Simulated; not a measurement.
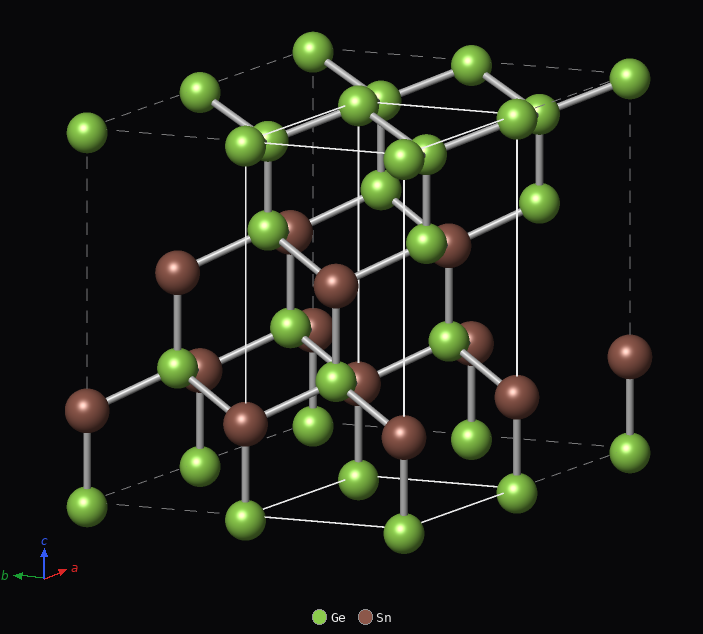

We look at a ball-and-stick model of the crystal from a general direction. A block of 2×2×1 cells is shown, with one conventional unit cell in solid outline.

SnGe₂, space group P3m1 (No. 156), a = 4.24 Å, b = 4.24 Å, c = 10.35 Å, α = 90.00°, β = 90.00°, γ = 120.00°.

Method used: DFT, HSE06, plane waves, PAW. It ran with plane-wave cutoff 420 eV, a 6×6×2 sampling of the Brillouin zone, Fermi-Dirac smearing of 0.02 eV, no spin polarisation.

> Is the electronic structure metallic or gapped?

No gap: in this calculation bands cross the Fermi level.

> What is the pressure at this volume?

The computed pressure is 0.1 GPa, close to zero.

Its origin is a structure type filled with these elements by a generator (whether the compound takes this form wasn't checked). Earlier steps of the study, as a rule a relaxation of our own, may have changed the cell and positions, so they can lie some per cent off the listed ones. The program was used for an electronic-structure calculation on it.

The HSE06 single point behind this (6 atoms in its input) took 2 min on 4 threads of AMD EPYC 9B14 (Zen 4), with a peak memory of 3.2 GiB. Launch command: `dft run input.yaml --threads 4 --pin off --max-ram 6451MiB --backend cpu --events-out ev --progress --plain --runs-dir out`. The host was shared, so the time is rough. The program was a development build.
